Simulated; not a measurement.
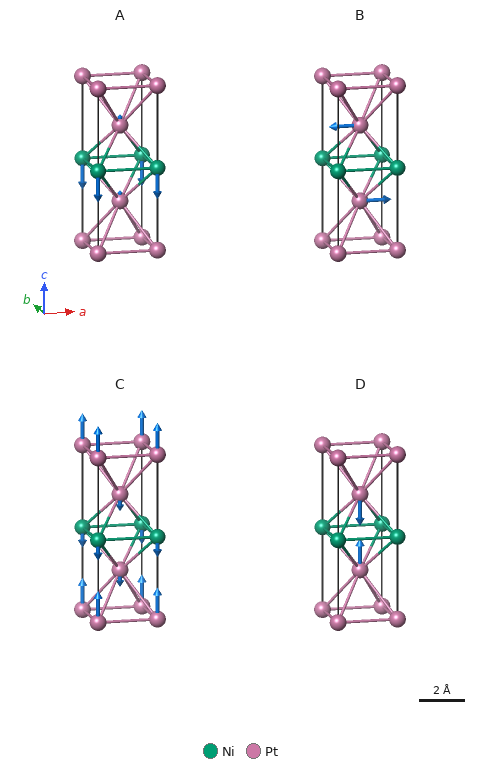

Four optical modes of solid NiPt3 (a generated structure) at the zone centre, in no order (one member of each degenerate set). Displacements are drawn as blue arrows; their common scale and sign are arbitrary. The picture is a ball-and-stick view of the cell of the calculation, seen slightly off an axis.

All numbers below come from DFT PBE, scalar-relativistic, plane waves, PAW. (plane-wave cutoff 420 eV; k-point mesh 16 × 16 × 6; occupations gaussian; smearing width 0.2 eV; collinear spin)

The frequencies depend somewhat on the k-mesh and the smearing.

> Order them from the lowest to the highest frequency (imaginary ones first).

B (77 cm⁻¹), D (128 cm⁻¹), C (152 cm⁻¹), A (232 cm⁻¹). B, E_g: The Ni and Pt (1a) atoms stay at rest; all motion is along a; atoms of one kind move against one another, with no net shift of their sublattice. D, A₁g: The Ni and Pt (1a) atoms stay at rest; all motion is along c; atoms of one kind move against one another, with no net shift of their sublattice. C, A₂u: The Pt (1a) sublattice moves against the Ni and Pt (2h) sublattices, along c; the kinetic energy is shared as Pt 93 %, Ni 7 %. A, A₂u: The Pt (1a) atoms hardly move; the Ni sublattice moves against the Pt (2h) sublattice, along c; the kinetic energy is shared as Ni 84 %, Pt 16 %. The crystal is metallic in this run.

Run time: the PBE phonon run behind this took 23 min of wall time on one thread of Intel Xeon 6975P-C (Granite Rapids), with a peak memory of 2 GiB. Launch command: `dft run input.yaml --threads 1 --pin off --max-ram 2560MiB --backend cpu --events-out ev --progress --plain --runs-dir out`. The host was shared, and the program was a development build.
